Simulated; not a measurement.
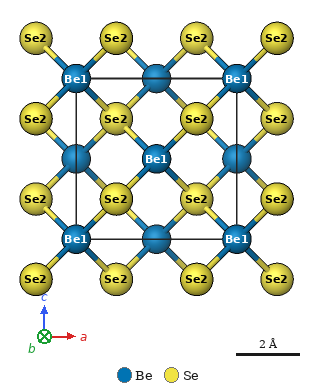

Starting structure of crystalline BeSe (a generated structure, set up in F-43m). A ball-and-stick model of the conventional cell (4 times the calculation's cell), seen along the b axis. Lengths and directions refer to the drawn axes.

Case: cell and atoms relaxed from a first guess.

The calculation used DFT, PBE, PAW with the program's default frozen-core files, scalar-relativistic.

The input:
```yaml
crystal:
  lattice:
    - [0.0, 2.5592928375, 2.5592928375]
    - [2.5592928375, 0.0, 2.5592928375]
    - [2.5592928375, 2.5592928375, 0.0]
  atoms:
    - { symbol: Be, position: [0.0, 0.0, 0.0] }
    - { symbol: Se, position: [0.25, 0.25, 0.25] }
kpoints:
  mp_grid: { grid: [14, 14, 14] }
scf:
  occupations: { method: fermi_dirac, width: 0.05 }
hamiltonian:
  xc: pbe
  pseudopotentials: { kind: paw }
output:
  forces: true
  stress: true
relax:
  f_tol: 0.005
  max_steps: 80
  cell: {}
```

Where does the relaxation end?

Answer. The energy falls by 4.9 meV per atom in 2 accepted moves (3 points after the start). All forces vanish by symmetry, so only the cell relaxes. Pressure: 2.77 GPa at the start and 0.03 GPa at the end. At 1 point the geometry stayed and the basis and grid were re-selected for the new cell (energy shift of 0.1 meV per atom at most each time). The atoms keep their places relative to the cell (all moves are under 0.005 Å). Cell: a = b = c 5.119 → 5.177 Å (+1.1 %). Volume +3.5 %. Some distances before and after: Be1–Se2 2.216 → 2.242 Å. The space group stays F-43m (No. 216).

Step by step:

```json
{"step": "0", "E − E(0), meV/atom": "0.00", "pressure, GPa": "2.77", "volume, Å³/atom": "16.763", "note": ""}
{"step": "1", "E − E(0), meV/atom": "-4.68", "pressure, GPa": "0.56", "volume, Å³/atom": "17.223", "note": ""}
{"step": "2", "E − E(0), meV/atom": "-4.89", "pressure, GPa": "0.03", "volume, Å³/atom": "17.345", "note": ""}
{"step": "3", "E − E(0), meV/atom": "-4.94", "pressure, GPa": "0.03", "volume, Å³/atom": "17.345", "note": "same geometry, new basis"}
```

The structure at the end:

```
CELL_PARAMETERS angstrom
0.00000 2.58854 2.58854
2.58854 0.00000 2.58854
2.58854 2.58854 0.00000
ATOMIC_POSITIONS crystal
Be 0.00000 0.00000 0.00000
Se 0.25000 0.25000 0.25000
```

The end point in the same view:

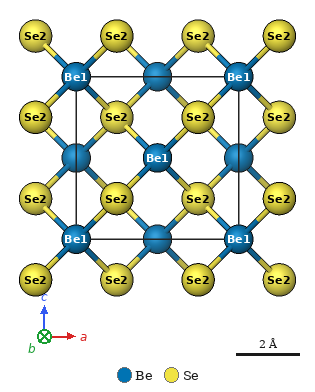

Timing: the run behind this (2 atoms in its input) needed 11 s of wall time on one thread (processor not recorded). The program was a development build.
